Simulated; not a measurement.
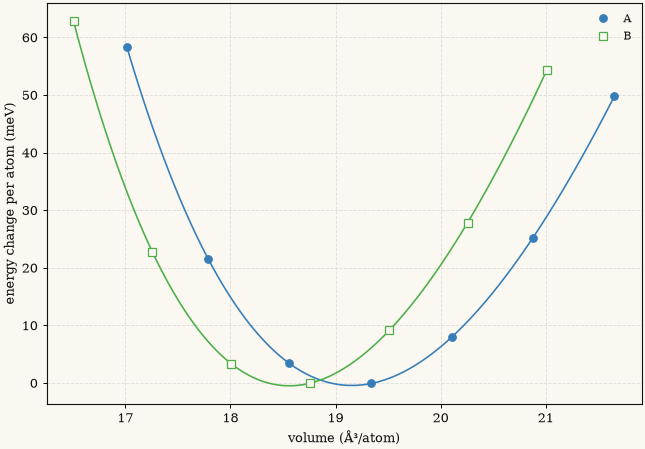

The figure compares two calculations of the energy against volume, each curve from its own zero. The first is for Ge, space group Im-3m (No. 229).

The cell holds 1 atom.

Method: plane-wave DFT, scalar-relativistic PAW made under PBE with cores redone for the functional, no dispersion; the given relaxed cell is scaled uniformly, energy at zero smearing counts from the unscaled cell, pressure at the given Fermi-Dirac smearing is positive in compression. Level: r2SCAN, no spin polarisation.

- wave cutoff: 500 eV
- smearing width: 0.1 eV
- k mesh: 15×15×15

In the second, the level changes from r2SCAN to PBE, each curve being scaled from that level's own relaxed cell. The second calculation uses wave cutoff 420 eV.

> Which of A and B is the second calculation, and what did the change do?

A. The equilibrium volume rises from 18.56 to 19.15 Å³/atom (+3.2 %) and the bulk modulus falls from 70.1 to 62.6 GPa (−11 %).

V0 and the bulk modulus come from third-order Birch–Murnaghan fits.

Wall-clock times: PBE equation of state (7 runs), 2.1 to 4.2 s each; r2SCAN equation of state (7 runs), 4.4 to 6.1 s each. They ran on one thread of Intel Xeon Platinum 8259CL (Skylake/Cascade Lake). The times give a sense of scale, and aren't a controlled comparison. The hosts were shared, and the program was a development build.
